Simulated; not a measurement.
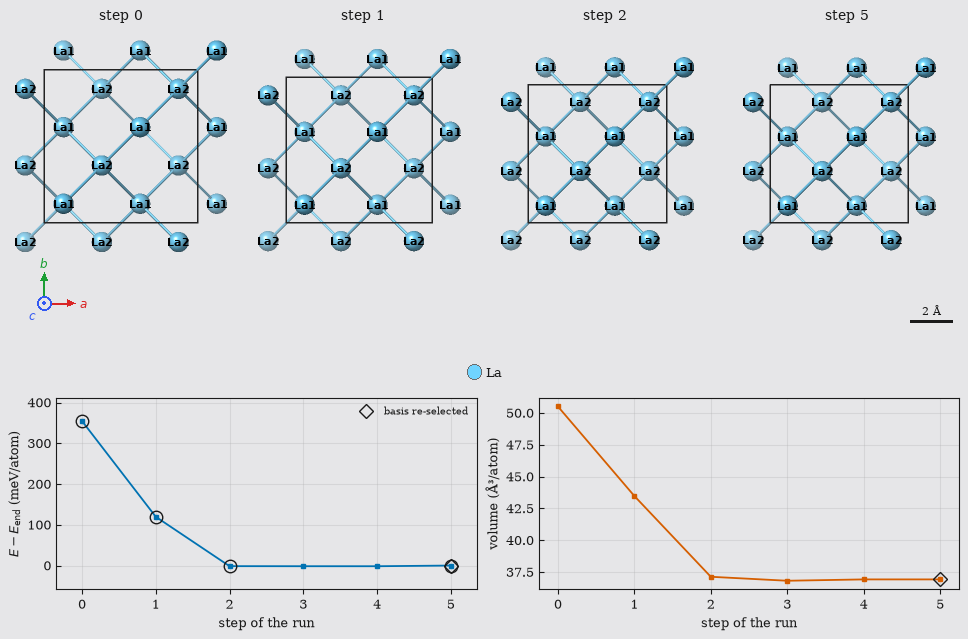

Frames of a relaxation of a crystal of La (a generated structure, set up in Fd-3m), marked on the history of the run. Style: ball-and-stick. Shown: the conventional cell (4 times the calculation's cell), along the c axis. Lengths and directions refer to the drawn axes.

Phase: diamond.

The calculation used an electronic-structure code, DFT, r2SCAN, plane waves (500 eV) with PAW, scalar-relativistic. (plane-wave cutoff 500 eV; k-point mesh 8 × 8 × 8; occupations fermi dirac; smearing width 0.1 eV; no spin polarisation; cell and atoms relaxed; force threshold 0.01 eV/Å; at most 60 steps)

**What happens along the run?**

The energy falls by 355 meV per atom in 4 accepted moves (5 points after the start). All forces vanish by symmetry, so only the cell relaxes. Pressure: −5.46 GPa at the start and 0.00 GPa at the end. At 1 point the geometry stayed and the basis and grid were re-selected for the new cell (energy shift of 1.7 meV per atom at most each time). No atom moves by more than 0.005 Å relative to the cell. The drawn cell changes as follows: a = b = c 7.393 → 6.660 Å (−9.9 %); the volume changes by −26.9 %. Some distances before and after: La1–La2 3.201 → 2.884 Å. The space group stays Fd-3m (No. 227). The run took 69 s on 1 thread of Intel(R) Xeon(R) Platinum 8259CL CPU @ 2.50GHz (Skylake/Cascade Lake), with other jobs on the host, peak memory 0.87 GiB. Energy changes below include the shifts from bases selected anew. From step 0 to 1: volume −13.9 %, energy −235 meV per atom. From step 1 to 2: volume −14.6 %, energy −121 meV per atom. From step 2 to 5: volume −0.6 %, energy +1.5 meV per atom.
